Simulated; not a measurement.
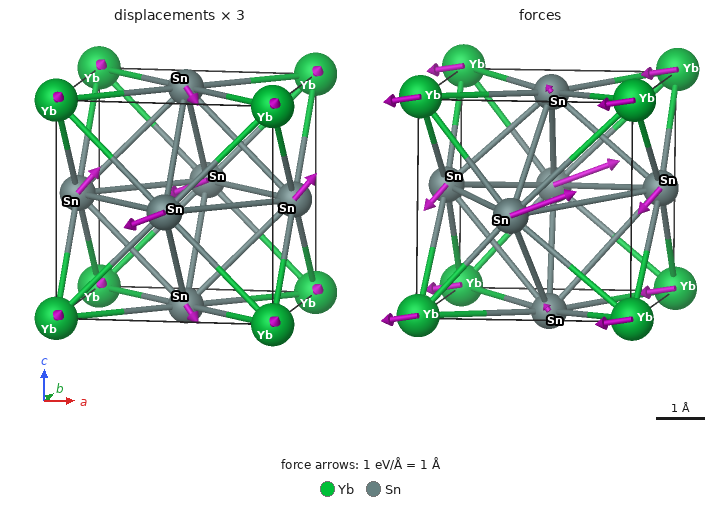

Left: solid YbSn3 (built on the AuCu3 type), with purple arrows for the displacements applied to it (without the part that the change of the cell carries along). Right: the displaced structure with the computed forces. Besides, the cell is strained by +2.3 % along [1 −3 2], +0.5 % along [2 3 3], −1.8 % roughly along [2 0 −1] (volume +0.9 %). A ball-and-stick model of the cell of the calculation, seen slightly off an axis.

These are results of DFT r2SCAN, scalar-relativistic, plane waves, PAW, not measurements. Settings: plane-wave cutoff 500 eV; k-point mesh 8 × 8 × 8; occupations gaussian; smearing width 0.05 eV; no spin polarisation.

> Where do the forces point?

Atoms are displaced by up to 0.35 Å (root mean square over those that move 0.24 Å) relative to the cell: Yb 0.11 Å along [1 −1 1]. No relaxation follows. Near-neighbour distances before and after: Sn–Yb 3.312 → 2.951 to 3.749 Å, Sn–Sn 3.312 → 3.012 to 3.700 Å. The space group (tolerance 0.01 Å) goes from Pm-3m (No. 221) to P1 (No. 1). Energy change: +95.9 meV per atom. Pressure: 0.0 GPa before, 2.1 GPa after. The principal stresses (compression positive) are 3.0 GPa along [2 1 2], 2.3 GPa along [1 0 −1], 0.9 GPa roughly along [−1 3 −1]. The largest force is 1.5 eV/Å, on a Sn atom. The forces mostly point back along the displacements (cosine −0.88). Both are metals.

Limits of the set-up: 4f states are treated without a Hubbard U.

Of two timed runs behind this (r2SCAN single point; inputs of 4 atoms), the shorter took 9.9 s of wall time and the longer 1.8 min, on 4 threads of Arm Neoverse V1. Launch command: `dft run input.yaml --threads 4 --pin off --max-ram 7168MiB --backend cpu --events-out ev --progress --plain --runs-dir out`. The hosts were shared, so the times are rough. The program was a development build.
